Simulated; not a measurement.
Ni: single-point calculation

- system: Ni (slab, 5 atoms in the cell)
- method: DFT, PBE, all-electron LAPW, scalar-relativistic, spin-polarised

It belongs to a series of runs on one base structure; here: vacuum of 22 Å, LAPW. Figures and captions count atoms from 1; the log counts them from 0 in places.

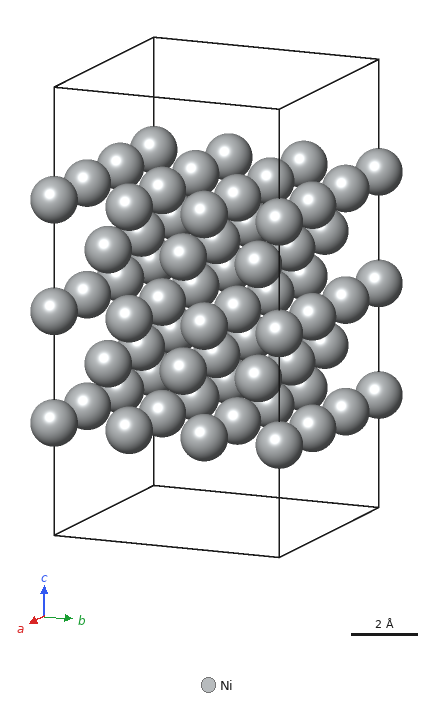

Figure 1. The structure as given in the input (spheres-only view of the 3 × 3 repeat of the cell, with the vacuum cut short, seen slightly off an axis).

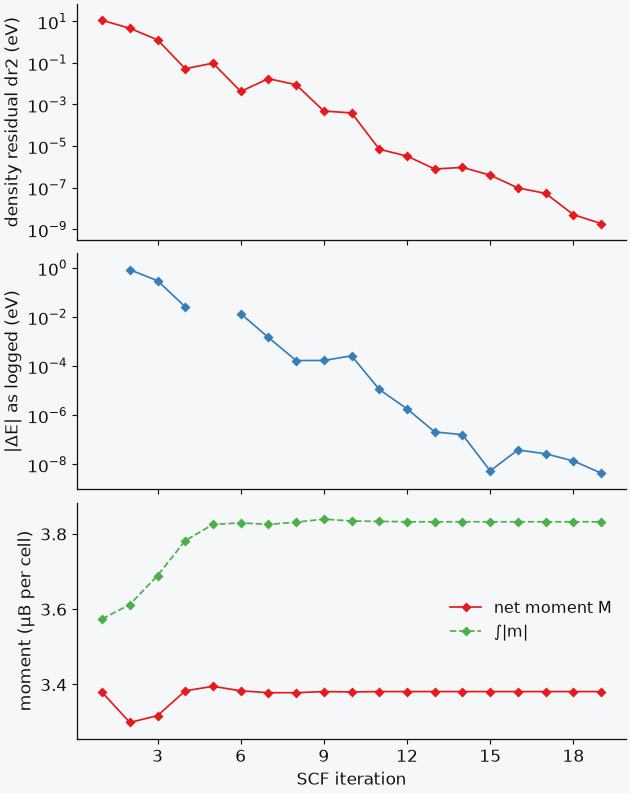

Figure 2. Convergence of the self-consistent field: density residual dr2, size of the energy change and magnetic moment against the SCF iteration. The residual comes down, with one marked jump up, by a factor of about 4, at step 7. The net moment stays at 3.4 μB per cell.

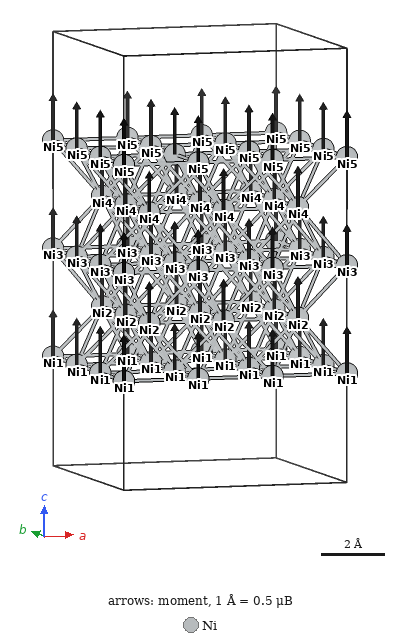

Figure 3. Magnetic moments of the sites as black arrows (ball-and-stick view of the 3 × 3 repeat of the cell, with the vacuum cut short, seen slightly off an axis; atoms are numbered from 1 in the order of the input); small moments hardly show. The run is collinear, so the axis drawn is arbitrary. Site moments: Ni1, Ni5 (0.76 μB); Ni2, Ni3, Ni4 (0.67 μB). They are counted near the atoms and needn't add up to the moment of the cell.

The input and output of the run follow.

## Input
```yaml
crystal:
  lattice:
    - [2.4893881601, 0.0, 0.0]
    - [0.0, 2.4893881601, 0.0]
    - [0.0, 0.0, 28.9415]
  atoms:
    - { symbol: Ni, position: [0.0, 0.0, 0.3800778958], spin: 1.0 }
    - { symbol: Ni, position: [0.5, 0.5, 0.438707917], spin: 1.0 }
    - { symbol: Ni, position: [0.0, 0.0, 0.4999999493], spin: 1.0 }
    - { symbol: Ni, position: [0.5, 0.5, 0.5612920484], spin: 1.0 }
    - { symbol: Ni, position: [0.0, 0.0, 0.6199221042], spin: 1.0 }
magnetization:
  spin_polarized: true
kpoints:
  mp_grid: { grid: [16, 16, 1] }
scf:
  occupations: { method: fermi_dirac, width: 0.1 }
hamiltonian:
  xc: pbe
  pseudopotentials: { kind: all_electron, lapw: { basis_error: 0.001 } }
output:
  forces: true
  stress: true
  eigenvalues: true
efield:
  axis: 3
  amplitude: 0
  dipole_correction: true
```

Launched with:
```bash
dft run input.yaml --threads 3 --pin off --max-ram 9216MiB --backend cpu --events-out ev --progress --plain --runs-dir out
```

## Output
```
LAPW: plane waves up to 9.214 Å⁻¹, error target 1.0e-3 eV per atom; small_component_spin mean_spin; Ni in spheres of 1.222 Å, 18 of its electrons in bands, Dirac shells [] (how accurate: hamiltonian.pseudopotentials.lapw.basis_error, Limitations)
Engine: dft, x86_64-unknown-linux-gnu
Pseudopotentials: kind: all_electron
Pseudopotential: Ni, LAPW, valence charge 18, lapw/all_electron/scalar/gaussian/Ni, Koelling and Harmon's equation, gaussian nucleus
Functional definition: PBE
  parameter kappa = 0.804
  parameter beta = 0.06672455060314922
  exchange = pbe_x(kappa = kappa, mu = beta*pi^2/3)
  correlation = pbe_c(beta = beta)
Crystal: 5 atoms, lattice volume = 179.352 Å³
Basis set: ecut = 323.47041857045406 eV, 2401 PW (Γ), exchange–correlation at level 2
Bands: 57, of which v1, the nominal top of the filled ones, is band 45 counted from 1 (44 counted from 0)
Symmetry: 8 space group operations
k-points: 45 of 256
Non-local potential: Ni, projectors of the file, none
Initial density: superposition of atomic densities (neutral atoms: chi_scale 0, normalization atom)
Starting moments: Σ|m| = 5 μB on 5 of 5 sites
Initial wavefunctions: plane waves of lowest kinetic energy (no species holds an atomic orbital)
Functional: x = pbe(κ = 0.804, μ = 0.2195149727645171), c = pbe(β = 0.06672455060314922)
iter 1 solved again at ethr=1.24e-2 eV; its pass at ethr=1.00e-1 eV (dr2=1.12e1 eV) is discarded
SCF iter   1: F=—  HF=-206913.844643 eV  |F-HF|=—  |Δ(HF+E_count)|=         —  Δρ=1.73e-2 (↑9.87e-3 ↓1.73e-2)  dr2=1.12e1  dr2_m=1.78e-1  M=3.379 μB ∫|m|=3.574 μB  β_m=0.93  ethr=1.24e-2  p=0.000 e·Å  D=2.82e-14 V/Å  ΔV_dip=-0.00 eV  dr2_dipole=1.21e-11  V_vac-E_F(+/−)=8.83/8.83 eV  ⟨swp⟩=2.1  Hψ=33857  notcnv=0
Mixer restart at iter 1: flushing history
efield: sawtooth ramp at fractional position 0.9500 (placed from the atoms, in the widest stretch of the axis that holds none; the zero of the levels goes with the place), width 0.1000; the density the first Hamiltonian is built on has a dipole p = 0.000 e·Å; the dipole correction subtracts the counter field D = 7.21e-12 V/Å, which shifts the + side's vacuum level by -0.00 eV against the − side's; the planar-averaged density in the ramp window peaks in size at 8.1e-7 e/Å³
preconditioner: auto → LDOS  [metal: Δε(μ)=0.001 eV  Ē_g=8.301 eV  σ=0.100 eV  W_gap=0.00  n_scr=22 (ndim 8)  ℏωp=19.6 eV  f_vac=0.642  D(μ)=10.19/eV (n_scr^D=104)]
spin=Collinear: LDOS preconditioning applied to the charge; magnetization (m = ρ↑ − ρ↓) channel mixes plain (no charge-response kernel on spin).
SCF iter   2: F=—  HF=-206913.016408 eV  |F-HF|=—  |Δ(HF+E_count)|=   8.28e-1  Δρ=6.38e-3 (↑5.58e-3 ↓6.38e-3)  dr2=4.63e0  dr2_m=1.78e-3  M=3.299 μB ∫|m|=3.612 μB  β_m=0.32  ethr=1.24e-2  p=-0.000 e·Å  D=-8.28e-8 V/Å  ΔV_dip=0.00 eV  dr2_dipole=2.76e-12  V_vac-E_F(+/−)=7.48/7.48 eV  ⟨swp⟩=2.1  Hψ=15400  notcnv=0  defer=1
density mixer auto → msr1: a metal under ldos (density of states about μ 3.61 of a free-electron gas's, 22 screened modes)
SCF iter   3: F=—  HF=-206912.720406 eV  |F-HF|=—  |Δ(HF+E_count)|=   2.96e-1  Δρ=5.69e-3 (↑5.69e-3 ↓2.99e-3)  dr2=1.29e0  dr2_m=1.46e-2  M=3.317 μB ∫|m|=3.689 μB  β_m=0.66  ethr=5.15e-3  p=0.000 e·Å  D=9.07e-9 V/Å  ΔV_dip=-0.00 eV  dr2_dipole=6.11e-12  V_vac-E_F(+/−)=6.34/6.34 eV  ⟨swp⟩=2.4  Hψ=15410  notcnv=0
iter 4 solved again at ethr=5.89e-5 eV; its pass at ethr=1.44e-3 eV (dr2=5.30e-2 eV) is discarded
SCF iter   4: F=—  HF=-206912.694914 eV  |F-HF|=—  |Δ(HF+E_count)|=   2.55e-2  Δρ=1.69e-3 (↑1.27e-3 ↓1.69e-3)  dr2=5.23e-2  dr2_m=1.97e-3  M=3.383 μB ∫|m|=3.782 μB  β_m=0.70  ethr=5.89e-5  p=-0.000 e·Å  D=-8.57e-7 V/Å  ΔV_dip=0.00 eV  dr2_dipole=2.77e-10  V_vac-E_F(+/−)=5.20/5.20 eV  ⟨swp⟩=2.0  Hψ=26159  notcnv=0
SCF iter   5: F=—  HF=-206912.708585 eV  |F-HF|=—  |Δ(HF+E_count)|=         —  Δρ=1.30e-3 (↑6.57e-4 ↓1.30e-3)  dr2=9.73e-2  dr2_m=4.16e-4  M=3.395 μB ∫|m|=3.825 μB  β_m=0.57  ethr=5.81e-5  p=0.000 e·Å  D=4.14e-7 V/Å  ΔV_dip=-0.00 eV  dr2_dipole=9.27e-10  V_vac-E_F(+/−)=4.94/4.94 eV  ⟨swp⟩=3.0  Hψ=15295  notcnv=0
the basis was enlarged: its passes take 1.9 MiB over the memory plan, 3 of 3 planned eigensolver slots
SCF iter   6: F=—  HF=-206912.695053 eV  |F-HF|=—  |Δ(HF+E_count)|=   1.35e-2  Δρ=4.69e-4 (↑4.69e-4 ↓4.56e-4)  dr2=4.22e-3  dr2_m=1.02e-5  M=3.383 μB ∫|m|=3.829 μB  β_m=0.78  ethr=5.81e-5  p=-0.000 e·Å  D=-1.19e-7 V/Å  ΔV_dip=0.00 eV  dr2_dipole=7.07e-11  V_vac-E_F(+/−)=4.78/4.78 eV  ⟨swp⟩=2.9  Hψ=14798  notcnv=0
SCF iter   7: F=—  HF=-206912.696499 eV  |F-HF|=—  |Δ(HF+E_count)|=   1.45e-3  Δρ=5.57e-4 (↑3.64e-4 ↓5.57e-4)  dr2=1.75e-2  dr2_m=2.07e-5  M=3.378 μB ∫|m|=3.825 μB  β_m=0.78  ethr=4.69e-6  p=-0.000 e·Å  D=-2.01e-7 V/Å  ΔV_dip=0.00 eV  dr2_dipole=1.01e-9  V_vac-E_F(+/−)=4.94/4.94 eV  ⟨swp⟩=3.0  Hψ=16072  notcnv=0
SCF iter   8: F=—  HF=-206912.696666 eV  |F-HF|=—  |Δ(HF+E_count)|=   1.67e-4  Δρ=4.18e-4 (↑2.46e-4 ↓4.18e-4)  dr2=8.88e-3  dr2_m=1.80e-5  M=3.378 μB ∫|m|=3.831 μB  β_m=0.65  ethr=4.69e-6  p=0.000 e·Å  D=4.04e-7 V/Å  ΔV_dip=-0.00 eV  dr2_dipole=3.23e-9  V_vac-E_F(+/−)=4.90/4.90 eV  ⟨swp⟩=2.4  Hψ=14551  notcnv=0
SCF iter   9: F=—  HF=-206912.696498 eV  |F-HF|=—  |Δ(HF+E_count)|=   1.68e-4  Δρ=1.79e-4 (↑1.51e-4 ↓1.79e-4)  dr2=4.82e-4  dr2_m=3.45e-6  M=3.381 μB ∫|m|=3.839 μB  β_m=0.72  ethr=4.69e-6  p=-0.000 e·Å  D=-3.03e-7 V/Å  ΔV_dip=0.00 eV  dr2_dipole=2.75e-9  V_vac-E_F(+/−)=4.86/4.86 eV  ⟨swp⟩=2.3  Hψ=14549  notcnv=0
SCF iter  10: F=—  HF=-206912.696758 eV  |F-HF|=—  |Δ(HF+E_count)|=   2.60e-4  Δρ=7.09e-5 (↑5.49e-5 ↓7.09e-5)  dr2=3.92e-4  dr2_m=1.56e-6  M=3.380 μB ∫|m|=3.834 μB  β_m=0.82  ethr=5.35e-7  p=0.000 e·Å  D=5.70e-7 V/Å  ΔV_dip=-0.00 eV  dr2_dipole=7.07e-9  V_vac-E_F(+/−)=4.92/4.92 eV  ⟨swp⟩=3.0  Hψ=16392  notcnv=0
SCF iter  11: F=—  HF=-206912.696769 eV  |F-HF|=—  |Δ(HF+E_count)|=   1.11e-5  Δρ=1.81e-5 (↑1.63e-5 ↓1.81e-5)  dr2=7.00e-6  dr2_m=1.62e-7  M=3.381 μB ∫|m|=3.833 μB  β_m=0.80  ethr=4.36e-7  p=-0.000 e·Å  D=-1.26e-6 V/Å  ΔV_dip=0.00 eV  dr2_dipole=2.49e-8  V_vac-E_F(+/−)=4.90/4.90 eV  ⟨swp⟩=2.7  Hψ=14664  notcnv=0
SCF iter  12: F=—  HF=-206912.696771 eV  |F-HF|=—  |Δ(HF+E_count)|=   1.81e-6  Δρ=1.08e-5 (↑8.49e-6 ↓1.08e-5)  dr2=3.29e-6  dr2_m=3.02e-8  M=3.381 μB ∫|m|=3.832 μB  β_m=0.70  ethr=7.77e-9  p=0.000 e·Å  D=1.92e-6 V/Å  ΔV_dip=-0.00 eV  dr2_dipole=8.07e-8  V_vac-E_F(+/−)=4.91/4.91 eV  ⟨swp⟩=3.0  Hψ=15923  notcnv=0
SCF iter  13: F=—  HF=-206912.696771 eV  |F-HF|=—  |Δ(HF+E_count)|=   2.08e-7  Δρ=5.36e-6 (↑4.58e-6 ↓5.36e-6)  dr2=7.85e-7  dr2_m=4.01e-9  M=3.381 μB ∫|m|=3.832 μB  β_m=0.79  ethr=3.66e-9  p=-0.000 e·Å  D=-1.09e-6 V/Å  ΔV_dip=0.00 eV  dr2_dipole=2.96e-8  V_vac-E_F(+/−)=4.90/4.90 eV  ⟨swp⟩=2.5  Hψ=14603  notcnv=0
SCF iter  14: F=—  HF=-206912.696771 eV  |F-HF|=—  |Δ(HF+E_count)|=   1.61e-7  Δρ=4.14e-6 (↑3.60e-6 ↓4.14e-6)  dr2=9.37e-7  dr2_m=2.21e-9  M=3.381 μB ∫|m|=3.832 μB  β_m=0.64  ethr=8.72e-10  p=0.000 e·Å  D=2.26e-6 V/Å  ΔV_dip=-0.00 eV  dr2_dipole=1.17e-7  V_vac-E_F(+/−)=4.90/4.90 eV  ⟨swp⟩=2.0  Hψ=14511  notcnv=0
SCF iter  15: F=—  HF=-206912.696771 eV  |F-HF|=—  |Δ(HF+E_count)|=   5.44e-9  Δρ=3.22e-6 (↑3.03e-6 ↓3.22e-6)  dr2=3.98e-7  dr2_m=2.34e-10  M=3.381 μB ∫|m|=3.832 μB  β_m=0.71  ethr=8.72e-10  p=-0.000 e·Å  D=-1.18e-7 V/Å  ΔV_dip=0.00 eV  dr2_dipole=8.16e-10  V_vac-E_F(+/−)=4.90/4.90 eV  ⟨swp⟩=2.0  Hψ=14510  notcnv=0
SCF iter  16: F=—  HF=-206912.696771 eV  |F-HF|=—  |Δ(HF+E_count)|=   3.85e-8  Δρ=2.36e-6 (↑2.36e-6 ↓1.97e-6)  dr2=9.65e-8  dr2_m=3.26e-10  M=3.381 μB ∫|m|=3.832 μB  β_m=0.82  ethr=4.43e-10  p=-0.000 e·Å  D=-4.10e-8 V/Å  ΔV_dip=0.00 eV  dr2_dipole=7.60e-11  V_vac-E_F(+/−)=4.90/4.90 eV  ⟨swp⟩=2.0  Hψ=14512  notcnv=0
SCF iter  17: F=—  HF=-206912.696771 eV  |F-HF|=—  |Δ(HF+E_count)|=   2.69e-8  Δρ=1.33e-6 (↑1.27e-6 ↓1.33e-6)  dr2=5.28e-8  dr2_m=1.74e-10  M=3.381 μB ∫|m|=3.832 μB  β_m=0.69  ethr=1.07e-10  p=0.000 e·Å  D=2.12e-7 V/Å  ΔV_dip=-0.00 eV  dr2_dipole=1.15e-9  V_vac-E_F(+/−)=4.90/4.90 eV  ⟨swp⟩=2.1  Hψ=14525  notcnv=0
SCF iter  18: F=—  HF=-206912.696771 eV  |F-HF|=—  |Δ(HF+E_count)|=   1.37e-8  Δρ=5.60e-7 (↑5.60e-7 ↓4.86e-7)  dr2=5.01e-9  dr2_m=4.39e-11  M=3.381 μB ∫|m|=3.832 μB  β_m=0.67  ethr=5.87e-11  p=0.000 e·Å  D=6.41e-9 V/Å  ΔV_dip=-0.00 eV  dr2_dipole=4.41e-11  V_vac-E_F(+/−)=4.90/4.90 eV  ⟨swp⟩=2.0  Hψ=14509  notcnv=0
SCF iter  19: F=-206912.696771 eV  HF=-206912.696771 eV  |F-HF|=1.14e-9  |Δ(HF+E_count)|=   4.42e-9  Δρ=3.02e-7 (↑2.09e-7 ↓3.02e-7)  dr2=1.85e-9  dr2_m=2.24e-11  M=3.381 μB ∫|m|=3.832 μB  ethr=5.57e-12  p=-0.000 e·Å  D=-2.12e-8 V/Å  ΔV_dip=0.00 eV  dr2_dipole=1.43e-10  V_vac-E_F(+/−)=4.90/4.90 eV  ⟨swp⟩=2.8  Hψ=14883  notcnv=0
SCF 1 converged in 19 iterations: F = -206912.696771 eV  dr2 = 1.85e-9
SCF converged after 19 iterations
Magnetization: 3.3808 μB (46.6904 up, 43.3096 down)
Absolute magnetization: 3.8320 μB (∫|ρ↑−ρ↓|)
Spin contamination: 0.0471 ħ² per cell (⟨S²⟩ above its minimum at these occupations)
Per-site moments (μB) at R_I (Å): [(0.7598207426238641, 1.222476491346627), (0.6714944174568629, 1.222476491346627), (0.6665425608938484, 1.222476491346627), (0.6714927003346691, 1.222476491346627), (0.7598174536055531, 1.222476491346627)]
Free energy (F): -206912.696771 eV
Harris-Foulkes:  -206912.696771 eV  (|F-HF|=1.14e-9)
Internal energy: -206912.414428 eV  (E = F + TS)
E sigma→0 (E₀):  -206912.555599 eV
Entropy (-TS):   -0.282343 eV (-56.469 meV/atom)
Fermi energy:    2.188813 eV
Dipole field:    D = -0.000000 V/Å  (p = -0.000000 e·Å, saw-weighted, corrected)
Work function:   Φ+ = 4.9036 eV   Φ− = 4.9036 eV
Levels:          The Fermi level and band energies are counted from a zero that moves with the ramp; work functions are not
--- Per-component energies (eV) ---
  E_band       = -2846.988565
  E_kinetic    = 210223.236334
  E_xc         = -8652.082403
  E_efield     = 0.000000  (sawtooth field / dipole correction)
  E_electrostatic = -408483.568359  (all electrons and nuclei)
  E_smearing   = -0.282343  (= −TS)
  E_closure    = 0.000000  (closes the sum)
  E_atoms      = -206878.779518  (free atoms, spherical and without spin; not in F)
  Σ components = -206912.696771   (vs F -206912.696771, Δ=0.00e0)
  Basis errors (estimates in eV, not in F): energy 3.2e-4 per atom: plane waves 2.8e-4 (1.6e-4 summed), levels above the bands 2.1e-39, relativity 1.8e-8, radial functions 3.5e-5, core shells 1.1e-9; eigenvalues (radial functions only) 7.1e-7; not estimated: angular momenta, meshes, grids; target (lapw.basis_error) 1.0e-3; muffin-tin radii Ni 1.222 Å
--- Forces (eV/Å), atoms counted from 1 ---
  atom   1  Ni    -0.00000000     0.00000000     0.00098716
  atom   2  Ni     0.00000000     0.00000000    -0.00040480
  atom   3  Ni     0.00000000     0.00000000     0.00001045
  atom   4  Ni     0.00000000     0.00000000     0.00041404
  atom   5  Ni     0.00000000     0.00000000    -0.00105187
  max |Σ_I F_I| component: 4.50e-5 eV/Å
--- Stress (GPa, compression-positive) ---
       -1.318711       0.000000      -0.000000
        0.000000      -1.318711       0.000000
       -0.000000       0.000000      -0.002936
  P = ⅓ Tr σ = -0.8801 GPa (-8.801 kbar)
--- Band table (eV; the first three rows and the last of 90) ---
  k-point 0 ↑: bands = ["-101.5110", "-101.5080", "-101.4353", "-101.1711", "-101.1711", "-61.9499", "-61.9105", "-61.8317", "-61.8317", "-61.8225", "-61.8225", "-61.7905", "-61.7435", "-61.7435", "-61.5575", "-61.5575", "-61.5575", "-61.5575", "-61.4376", "-61.4373", "-6.5066", "-5.3456", "-3.6174", "-2.4484", "-2.3924", "-1.9141", "-1.5841", "-1.0315", "-0.5131", "-0.2922", "-0.1510", "-0.1510", "0.1905", "0.1905", "0.3909", "0.6919", "0.8157", "0.8157", "0.8737", "0.9447", "0.9498", "1.0612", "1.3624", "1.3673", "1.3673", "1.5435", "1.6202", "1.6451", "1.6451", "2.7668", "4.0748", "6.9070", "7.0583", "7.4560", "8.1658", "8.8656", "9.9637"]
  k-point 1 ↑: bands = ["-101.5105", "-101.5076", "-101.4350", "-101.1707", "-101.1707", "-61.9485", "-61.9110", "-61.8357", "-61.8310", "-61.8295", "-61.8220", "-61.7885", "-61.7475", "-61.7434", "-61.5617", "-61.5616", "-61.5573", "-61.5573", "-61.4372", "-61.4370", "-6.4065", "-5.2513", "-3.5348", "-2.3790", "-2.3349", "-1.8821", "-1.5580", "-1.0170", "-0.5100", "-0.2678", "-0.1605", "-0.1372", "0.0879", "0.1843", "0.5052", "0.5057", "0.7234", "0.7510", "0.8790", "0.9190", "1.0907", "1.2204", "1.2228", "1.2487", "1.4519", "1.5032", "1.5390", "1.5997", "1.6608", "2.9920", "4.3263", "7.0018", "7.1597", "7.5502", "8.2647", "8.9570", "10.0606"]
  k-point 2 ↑: bands = ["-101.5089", "-101.5063", "-101.4341", "-101.1695", "-101.1695", "-61.9448", "-61.9128", "-61.8470", "-61.8466", "-61.8288", "-61.8207", "-61.7859", "-61.7586", "-61.7433", "-61.5734", "-61.5733", "-61.5566", "-61.5565", "-61.4360", "-61.4359", "-6.1103", "-4.9751", "-3.3022", "-2.1921", "-2.1745", "-1.7870", "-1.4740", "-0.9668", "-0.5121", "-0.2047", "-0.1748", "-0.0985", "-0.0410", "0.1634", "0.1980", "0.6114", "0.6155", "0.7667", "0.8370", "0.8968", "1.0161", "1.0467", "1.1083", "1.1375", "1.4423", "1.4482", "1.5948", "1.6657", "1.7964", "3.5030", "4.9385", "7.2852", "7.4638", "7.8323", "8.5613", "9.2300", "10.3513"]
  k-point 44 ↓: bands = ["-100.6255", "-100.6255", "-100.5648", "-100.2141", "-100.2141", "-61.1163", "-61.1163", "-61.0943", "-61.0943", "-61.0422", "-61.0415", "-61.0115", "-61.0115", "-60.9717", "-60.7280", "-60.7280", "-60.7279", "-60.7279", "-60.5559", "-60.5559", "-1.9705", "-1.8699", "-1.5313", "-1.2541", "-1.2541", "-1.1099", "-0.8506", "-0.7964", "-0.7964", "0.0605", "0.0605", "1.1971", "1.1971", "1.6523", "1.7496", "2.0791", "2.1247", "2.2314", "2.2314", "2.2807", "2.5266", "2.5272", "2.6402", "2.8354", "2.8354", "5.3673", "5.3673", "7.2521", "7.2521", "9.7240", "9.7240", "11.7007", "11.7103", "12.0616", "12.3930", "12.3933", "12.3933"]
```

## Results in brief

- outcome: converged
- electrons in bands: 90
- free energy: −206912.6968 eV
- Fermi energy: 2.189 eV
- net moment of the cell: 3.38 μB
- integrated absolute moment: 3.83 μB
- largest force (length of the vector): 0.001 eV/Å
- hardware: 3 threads of Intel Xeon @ 2.90GHz (Ice Lake), 12 GiB of memory available, shared host
- wall time: 4.2 min (CPU time 12 min)
- peak memory: 1.6 GiB
